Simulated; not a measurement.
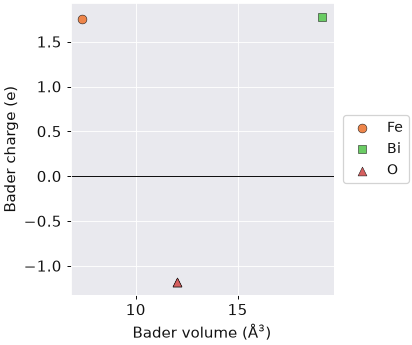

Bader charges of the atoms (positive: electrons lost), against the volumes of their basins.

The input:

```
crystal:
  lattice:
    - [3.9693361, 0.0, 0.0]
    - [0.0, 3.9693361, 0.0]
    - [0.0, 0.0, 3.9693361]
  atoms:
    - { symbol: Fe, position: [0.0, 0.0, 0.0], spin: 5.0 }
    - { symbol: O, position: [0.5, 0.0, 0.0] }
    - { symbol: O, position: [0.0, 0.5, 0.0] }
    - { symbol: O, position: [0.0, 0.0, 0.5] }
    - { symbol: Bi, position: [0.5, 0.5, 0.5] }
kpoints:
  mp_grid: { grid: [6, 6, 6], shift: [0, 0, 0] }
  band_path:
    path:
      - [0.0, 0.0, 0.0]
      - [0.0, 0.5, 0.0]
      - [0.5, 0.5, 0.0]
      - [0.0, 0.0, 0.0]
      - [0.5, 0.5, 0.5]
      - [0.0, 0.5, 0.0]
      - [0.5, 0.5, 0.5]
      - [0.5, 0.5, 0.0]
    npoints: 8
magnetization:
  spin_polarized: true
scf:
  occupations: { method: gaussian, width: 0.0787 }
  lower_state_search: "off"
  max_iter: 200
hamiltonian:
  pseudopotentials: { kind: paw }
  xc: pbe
  hubbard:
    projectors: all-electron-ortho-atomic
    sites: [{ species: Fe, l: d, u_eff: 1.77 }]
basis:
  ecutwfc: 420
  fft_grid_basis: typed
output:
  forces: true
  stress: true
  eigenvalues: true
  bader: true
  populations: true
  elf: true
  write_potential: true
  volumetric_format: npy
  dos:
    e_range: [-12, 8]
    de: 0.05
    projected: { site_lists: { Bi: [Bi], Fe: [Fe], O: [O] } }
checkpoint:
  read: saved_state
```

> Which way does charge flow, and how much?

The Bader charges are Bi +1.78 e, Fe +1.75 e and O −1.18 e. Summed over the cell, Bi gives up most (1.8 e) and O takes most (3.5 e).

> Which atoms take the most room?

Bi has the largest basins, 19.1 Å³ on average, and Fe the smallest, 7.4 Å³.

The structure was built from a prototype or by substitution, so it need not be a known phase. The cell is at −5 GPa in this functional. Spin-orbit coupling is left out, which matters for Bi.

The run behind this (5 atoms in its input) took 72 s (wall time) on one thread (processor not recorded). The program was a development build.
